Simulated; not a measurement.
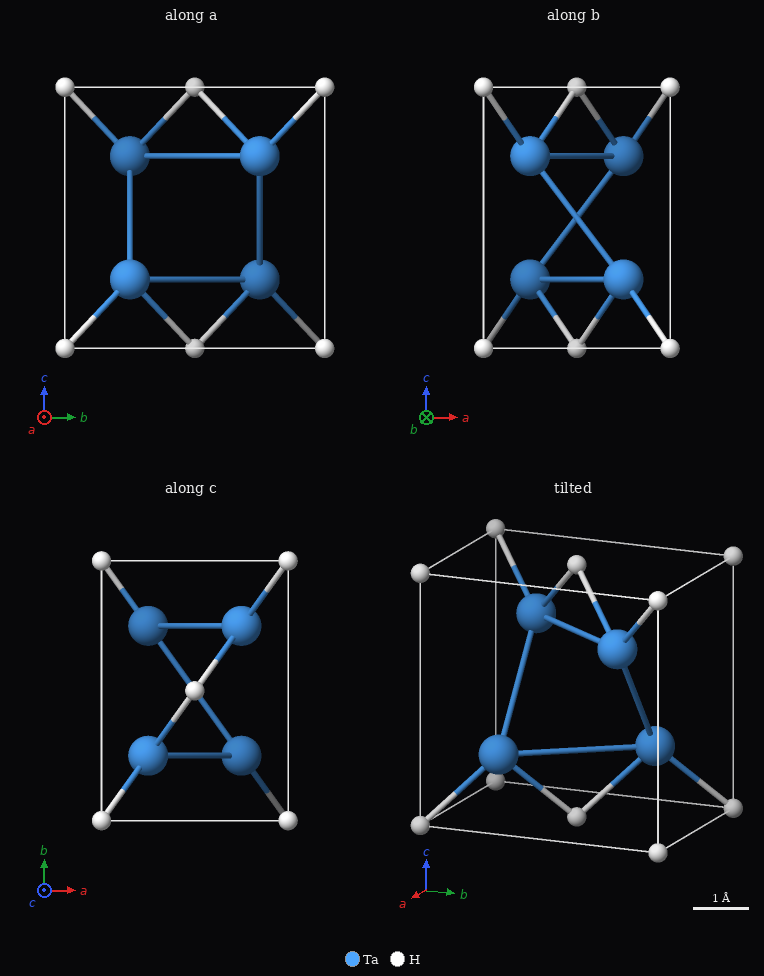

Structure drawing (ball-and-stick), viewed along the a axis, along the b axis, along the c axis and slightly off an axis. The lines enclose the conventional unit cell; boundary atoms appear with their images.

Lattice parameters: a = 3.4272 Å, b = 4.7714 Å, c = 4.7992 Å, α = 90.000°, β = 90.000°, γ = 90.000°.

Write down what is shown as a CIF with its space group and independent sites, with free fractional coordinates to two decimals.

Answer.
```cif
data_structure
_symmetry_space_group_name_H-M 'C 2 2 2'
_symmetry_Int_Tables_number 21
_cell_length_a 3.4272
_cell_length_b 4.7714
_cell_length_c 4.7992
_cell_angle_alpha 90.000
_cell_angle_beta 90.000
_cell_angle_gamma 90.000
_cell_volume 78.48
loop_
_atom_site_label
_atom_site_type_symbol
_atom_site_symmetry_multiplicity
_atom_site_Wyckoff_symbol
_atom_site_fract_x
_atom_site_fract_y
_atom_site_fract_z
_atom_site_occupancy
Ta1 Ta 4 k 0.75 0.25 0.26 1
H1 H 2 a 0.00 0.00 0.00 1
```

Its origin is a structure type filled with these elements by a generator (whether the compound takes this form wasn't checked). A relaxation with DFT PBE, scalar-relativistic, plane waves, PAW gave the geometry drawn.

Time and hardware: the PBE cell relaxation behind this (3 atoms in its input) took 1.7 min (wall time) on one thread of Intel Xeon 6975P-C (Granite Rapids), with a peak memory of 0.65 GiB. Launch command: `dft run input.yaml --threads 1 --pin off --max-ram 2560MiB --backend cpu --events-out ev --progress --plain --runs-dir out`. The host was shared, and the program was a development build.
